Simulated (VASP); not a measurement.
# Run report: C, geometry relaxation (part 2 of 2)

Continued. System: C (Fd-3m, 2 atoms in the cell). Method: DFT, plane waves, PAW, settings varied from a PBEsol run (VASP 6.6.1); 1×1×1 k-mesh. The structure was built on a prototype by a generator. Some settings of this run were made unusual or wrong on purpose. The geometry comes from this level: PBE.

Geometry of the input (Å; fractional positions):
```
0.0000  1.7858  1.7858
1.7858  0.0000  1.7858
1.7858  1.7858  0.0000
C  -0.0000  0.0000  -0.0000
C  0.2500  0.2500  0.2500
```

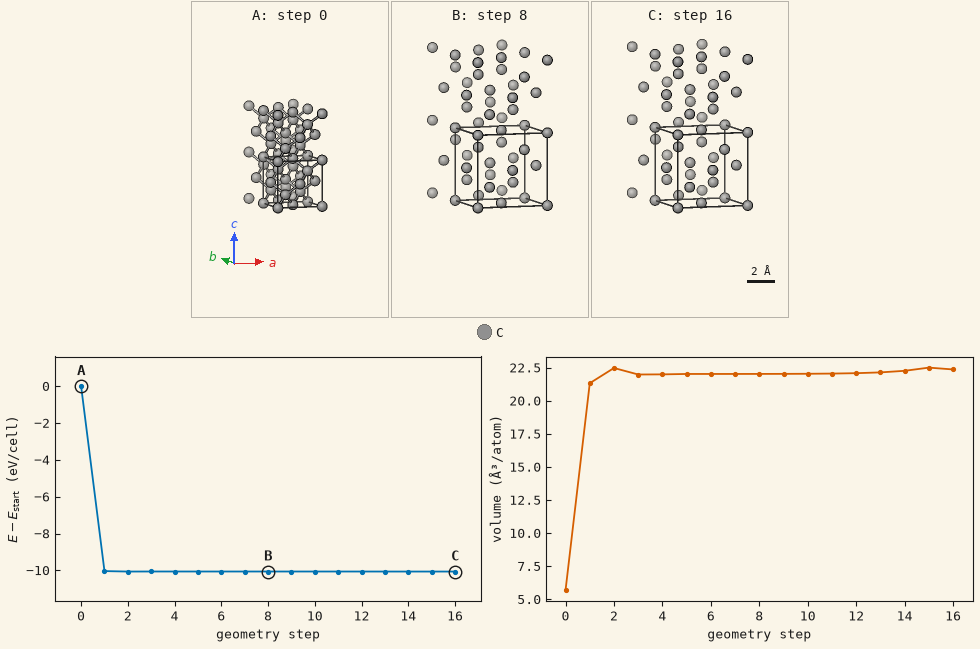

**Figure 1.** Frames of the relaxation (ball-and-stick view of the cell 4 times as large as that of the calculation, set on its symmetry axes, repeated 1 × 2 × 2, seen slightly off an axis) above the curves, on which the letters mark them (steps are counted from 0).

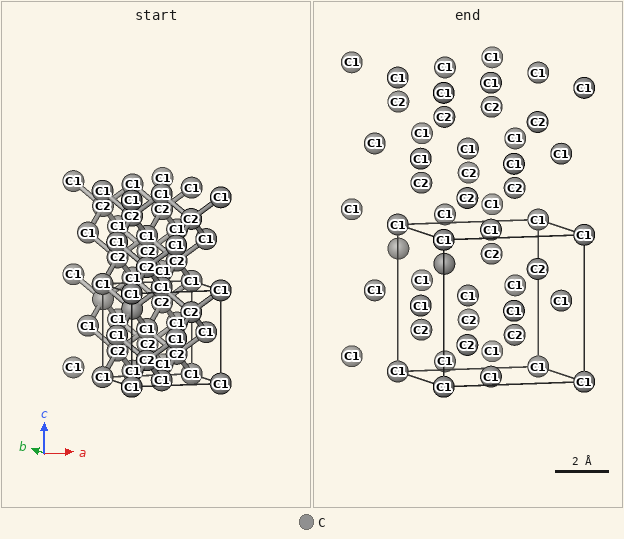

**Figure 2.** Before (left) and after (right) the relaxation, at one scale (ball-and-stick view of the cell 4 times as large as that of the calculation, set on its symmetry axes, repeated 1 × 2 × 2, seen slightly off an axis). After 16 geometry steps the energy has fallen by 10.066 eV per cell of the calculation. All forces vanish by symmetry, so only the cell relaxes. No atom moves by more than 0.005 Å relative to the cell. The volume changes by +292.7 %, with a = b = c 3.572 → 5.635 Å (+57.8 %). Among the contacts that change: C1–C2 1.547 → 2.440 Å. Near contacts open: C1–C2 (1.55 → 2.44 Å). The space group stays Fd-3m (No. 227). (Atoms are counted from 1 in the order of the input.)

Parts of OUTCAR
```
k-points           NKPTS =      1   k-points in BZ     NKDIM =      1   number of bands    NBANDS=     11

   NELECT =       8.0000    total number of electrons

   dimension x,y,z NGX =    20 NGY =   20 NGZ =   20
   dimension x,y,z NGXF=    40 NGYF=   40 NGZF=   40

  energy-cutoff  :      600.00
  volume of cell :       44.73
      direct lattice vectors                 reciprocal lattice vectors
     0.000000000  2.817420143  2.817420143    -0.177467319  0.177467319  0.177467319
     2.817420143 -0.000000000  2.817420143     0.177467319 -0.177467319  0.177467319
     2.817420143  2.817420143 -0.000000000     0.177467319  0.177467319 -0.177467319

 k-points in reciprocal lattice and weights: KPOINTS created by Atomic Simulation Env
   0.00000000  0.00000000  0.00000000       1.000

 E-fermi :  -0.6972

 k-point     1 :       0.0000    0.0000    0.0000
  band No.  band energies     occupation
      1     -11.6835      2.00000
      2      -5.5868      2.00000
      3      -0.7111      1.33341
      4      -0.7111      1.33330
      5      -0.7111      1.33330
      6       1.5645      0.00000
      7       1.5645      0.00000
      8       1.5645      0.00000
      9       6.7725      0.00000
     10      14.1500      0.00000
     11      14.1500      0.00000

  Total       -0.0004771     -0.0004771     -0.0004771      0.0000000     -0.0000000      0.0000000
  in kB       -0.0170889     -0.0170889     -0.0170889      0.0000000     -0.0000000      0.0000000
  external PRESSURE =      -0.0170889 kB  Pullay stress =       0.0000000 kB

 POSITION                                       TOTAL-FORCE (eV/Angst)
 -----------------------------------------------------------------------------------
      0.00000      0.00000      0.00000        -0.000000     -0.000000     -0.000000
      1.40871      1.40871      1.40871         0.000000      0.000000      0.000000
 -----------------------------------------------------------------------------------
    total drift:                                0.000000      0.000000      0.000000

  FREE ENERGIE OF THE ION-ELECTRON SYSTEM (eV)
  ---------------------------------------------------
  free  energy   TOTEN  =         0.6610880036 eV

  energy  without entropy=        0.7374697036  energy(sigma->0) =        0.69927885
```

CONTCAR
```
C
   1.00000000000000
     0.0000000000000000    2.8174201427578236    2.8174201427578236
     2.8174201427578236   -0.0000000000000000    2.8174201427578236
     2.8174201427578236    2.8174201427578236   -0.0000000000000000
  C
     2
Direct
     0.0000000000000000    0.0000000000000000    0.0000000000000000
     0.2500000000000000    0.2500000000000000    0.2500000000000000

  0.00000000E+00  0.00000000E+00  0.00000000E+00
  0.00000000E+00  0.00000000E+00  0.00000000E+00
```

Trajectory as extended XYZ (Å, eV, eV/Å), 17 frames, from step=None to step=None
```
2
Lattice="0.0000 1.7858 1.7858 1.7858 0.0000 1.7858 1.7858 1.7858 0.0000" Properties=species:S:1:pos:R:3:forces:R:3 step=None energy=10.72743
C     0.0000    0.0000    0.0000    0.0000   0.0000   0.0000
C     0.8929    0.8929    0.8929    0.0000   0.0000   0.0000
2
Lattice="-0.0000 2.7731 2.7731 2.7731 -0.0000 2.7731 2.7731 2.7731 -0.0000" Properties=species:S:1:pos:R:3:forces:R:3 step=None energy=0.68650
C     5.5463    5.5463    5.5463    0.0000   0.0000   0.0000
C     1.3866    1.3866    1.3866    0.0000   0.0000   0.0000
2
Lattice="-0.0000 2.8220 2.8220 2.8220 -0.0000 2.8220 2.8220 2.8220 -0.0000" Properties=species:S:1:pos:R:3:forces:R:3 step=None energy=0.66135
C     0.0000    0.0000    0.0000    0.0000   0.0000   0.0000
C     1.4110    1.4110    1.4110    0.0000   0.0000   0.0000
2
Lattice="-0.0000 2.8013 2.8013 2.8013 -0.0000 2.8013 2.8013 2.8013 -0.0000" Properties=species:S:1:pos:R:3:forces:R:3 step=None energy=0.66437
C     0.0000    0.0000    0.0000    0.0000   0.0000   0.0000
C     1.4006    1.4006    1.4006    0.0000   0.0000   0.0000
2
Lattice="0.0000 2.8017 2.8017 2.8017 -0.0000 2.8017 2.8017 2.8017 -0.0000" Properties=species:S:1:pos:R:3:forces:R:3 step=None energy=0.66420
C     2.8017    2.8017    5.6035    0.0000   0.0000   0.0000
C     1.4009    1.4009    1.4009    0.0000   0.0000   0.0000
2
Lattice="0.0000 2.8030 2.8030 2.8030 -0.0000 2.8030 2.8030 2.8030 -0.0000" Properties=species:S:1:pos:R:3:forces:R:3 step=None energy=0.66370
C     0.0000    0.0000    0.0000    0.0000   0.0000   0.0000
C     1.4015    1.4015    1.4015    0.0000   0.0000   0.0000
2
Lattice="0.0000 2.8031 2.8031 2.8031 -0.0000 2.8031 2.8031 2.8031 -0.0000" Properties=species:S:1:pos:R:3:forces:R:3 step=None energy=0.66369
C     2.8030    0.0000    2.8030    0.0000   0.0000   0.0000
C     1.4015    1.4015    1.4015    0.0000   0.0000   0.0000
2
Lattice="0.0000 2.8031 2.8031 2.8031 -0.0000 2.8031 2.8031 2.8031 -0.0000" Properties=species:S:1:pos:R:3:forces:R:3 step=None energy=0.66368
C     0.0000    0.0000    0.0000    0.0000   0.0000   0.0000
C     1.4016    1.4016    1.4016    0.0000   0.0000   0.0000
2
Lattice="0.0000 2.8032 2.8032 2.8032 -0.0000 2.8032 2.8032 2.8032 -0.0000" Properties=species:S:1:pos:R:3:forces:R:3 step=None energy=0.66365
C     2.8032    0.0000    2.8032    0.0000   0.0000   0.0000
C     1.4016    1.4016    1.4016    0.0000   0.0000   0.0000
2
Lattice="0.0000 2.8033 2.8033 2.8033 -0.0000 2.8033 2.8033 2.8033 -0.0000" Properties=species:S:1:pos:R:3:forces:R:3 step=None energy=0.66359
C     0.0000    0.0000    0.0000    0.0000   0.0000   0.0000
C     1.4017    1.4017    1.4017    0.0000   0.0000   0.0000
2
Lattice="0.0000 2.8036 2.8036 2.8036 -0.0000 2.8036 2.8036 2.8036 -0.0000" Properties=species:S:1:pos:R:3:forces:R:3 step=None energy=0.66348
C     2.8037    0.0000    2.8037    0.0000   0.0000   0.0000
C     1.4018    1.4018    1.4018    0.0000   0.0000   0.0000
2
Lattice="0.0000 2.8043 2.8043 2.8043 -0.0000 2.8043 2.8043 2.8043 -0.0000" Properties=species:S:1:pos:R:3:forces:R:3 step=None energy=0.66326
C     0.0000    0.0000    0.0000    0.0000   0.0000   0.0000
C     1.4021    1.4021    1.4021    0.0000   0.0000   0.0000
2
Lattice="0.0000 2.8055 2.8055 2.8055 -0.0000 2.8055 2.8055 2.8055 -0.0000" Properties=species:S:1:pos:R:3:forces:R:3 step=None energy=0.66286
C     2.8055    0.0000    2.8055    0.0000   0.0000   0.0000
C     1.4028    1.4028    1.4028    0.0000   0.0000   0.0000
2
Lattice="0.0000 2.8081 2.8081 2.8081 -0.0000 2.8081 2.8081 2.8081 -0.0000" Properties=species:S:1:pos:R:3:forces:R:3 step=None energy=0.66219
C     0.0000    0.0000    0.0000    0.0000   0.0000   0.0000
C     1.4040    1.4040    1.4040    0.0000   0.0000   0.0000
2
Lattice="0.0000 2.8131 2.8131 2.8131 -0.0000 2.8131 2.8131 2.8131 -0.0000" Properties=species:S:1:pos:R:3:forces:R:3 step=None energy=0.66132
C     2.8131    0.0000    2.8131    0.0000   0.0000   0.0000
C     1.4066    1.4066    1.4066    0.0000   0.0000   0.0000
2
Lattice="0.0000 2.8232 2.8232 2.8232 -0.0000 2.8232 2.8232 2.8232 -0.0000" Properties=species:S:1:pos:R:3:forces:R:3 step=None energy=0.66151
C     0.0000    0.0000    0.0000    0.0000   0.0000   0.0000
C     1.4116    1.4116    1.4116    0.0000   0.0000   0.0000
2
Lattice="0.0000 2.8174 2.8174 2.8174 -0.0000 2.8174 2.8174 2.8174 -0.0000" Properties=species:S:1:pos:R:3:forces:R:3 step=None energy=0.66109
C     0.0000    0.0000    0.0000    0.0000   0.0000   0.0000
C     1.4087    1.4087    1.4087    0.0000   0.0000   0.0000
```

Outcome

- outcome: converged
- space group (tolerance 0.01 Å): Fd-3m (227)
- electrons treated: 8
- free energy: 0.6611 eV
- Fermi energy: −0.697 eV
- pressure: 0.00 GPa
- final volume: 44.73 Å³
- largest force (length of the vector) at the end: under 0.001 eV/Å
- final cell: a = 3.984 Å, b = 3.984 Å, c = 3.984 Å, α = 60.00°, β = 60.00°, γ = 60.00°
- hardware: 1 CPU thread, shared host
- wall time: 11 s
- peak memory: 0.12 GiB

Diagnosis

Some settings of this run were drawn to be unusual or wrong (NELM = 70; NSW = 30). It converged; results that depend on the unusual settings are not reference values. The volume changed by more than 5 % on the plane waves of the start, so the result carries a basis error; a second relaxation from the end is advised.

Hardware used: one MPI rank of Intel Xeon Platinum 8488C. The machine was shared with other jobs.
